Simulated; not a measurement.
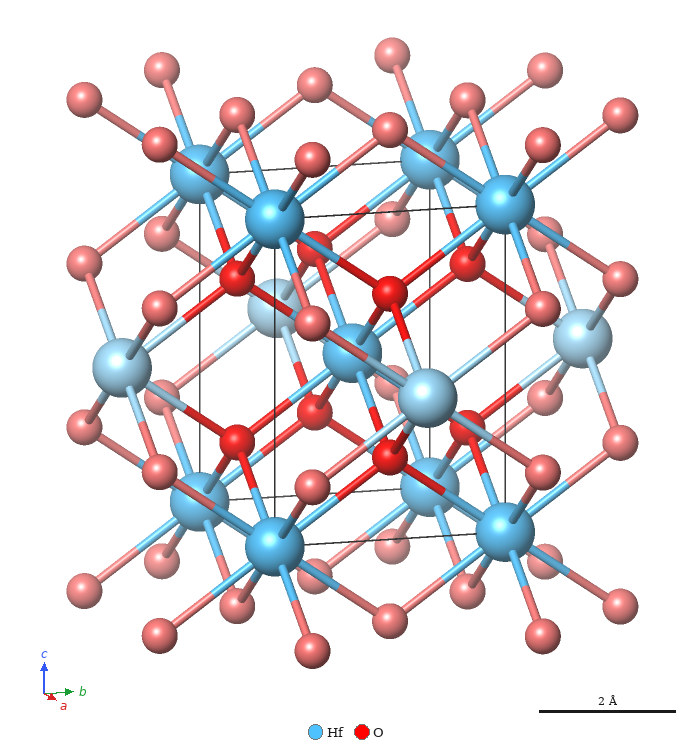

Ball-and-stick drawing of the structure, looking slightly off an axis. The conventional unit cell is outlined; an atom on or near a face, edge or corner is repeated at each equivalent position. The first bonded neighbours in the surrounding cells are also shown, in fainter colours.

HfO$_{2}$, space group I4/mmm (No. 139), a = 3.577 Å, b = 3.577 Å, c = 4.928 Å, α = 90.00°, β = 90.00°, γ = 90.00°. The model was built from a structure type filled with these elements by a generator (whether the compound takes this form wasn't checked). The cell was then strained or its atoms displaced on purpose. A calculation with the program used it as input.

This one geometry was computed with an electronic-structure code (DFT, plane waves, PAW) at three levels of theory: PBE, r2SCAN and HSE06. It was relaxed with r2SCAN and then strained.

> Which level gives the highest pressure at this volume, and what does that say about its equilibrium volume?

Highest: PBE (13.5 GPa), which points to the largest equilibrium volume. Lowest, with the smallest volume: r2SCAN (7.5 GPa) and HSE06 (7.1 GPa). Levels within 0.5 GPa of each other can't be told apart.

> How does the band gap change with the level of theory?

PBE: a gap of 3.60 eV, indirect; r2SCAN: a gap of 4.13 eV, indirect; HSE06: a gap of 5.26 eV, indirect.

> Collect the results in a table.

| level | cutoff (eV) | k-mesh of the run's cell | gap (eV) | pressure (GPa) |
| --- | --- | --- | --- | --- |
| PBE | 420 | 8×8×8 | 3.60 | 13.5 |
| r2SCAN | 500 | 8×8×8 | 4.13 | 7.5 |
| HSE06 | 420 | 6×6×6 | 5.26 | 7.1 |

Gaps are taken on the k-mesh or band path of each run.

Wall times with 3 atoms in the input: PBE single point, 1 s; r2SCAN single point, 2.4 s; HSE06 single point, 38 s. They ran on 4 threads (processor not recorded). Launch command: `dft run input.yaml --threads 4 --pin off --max-ram 3686MiB --backend cpu --events-out ev --progress --plain --runs-dir out`. Each time covers all that its run computed. The program was a development build.
